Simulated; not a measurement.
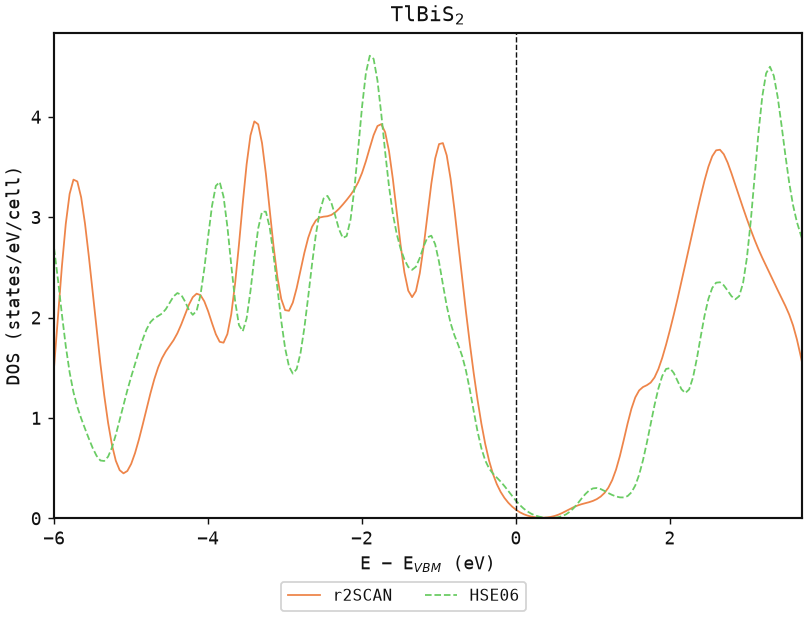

Total densities of states of TlBiS2, space group R-3m, 4 atoms in the cell, by two methods on the same cell. The curves are built from the levels of the k mesh with Gaussians 0.4 eV wide, which also blur the band edges. Each is counted from its own valence-band top.

### How do the methods compare?

r2SCAN gives a gap of 0.71 eV and HSE06 gives a gap of 0.91 eV.

The meshes differ, so part of the difference in shape comes from the coarser one.

Settings. r2SCAN: DFT, r2SCAN, plane waves, PAW, no spin polarisation, 6×6×6 k mesh, 500 eV cutoff. HSE06: DFT, HSE06, plane waves, PAW, no spin polarisation, 4×4×4 k mesh, 420 eV cutoff.

Spin-orbit coupling is left out, which matters for Bi and Tl.

Wall time of the runs with 4 atoms in the input: r2SCAN single point, 5 s; HSE06 single point, 33 s. They ran on 4 threads of Arm Neoverse V1. Each time covers all that its run computed. The hosts were shared, so the times are rough. The program was a development build.
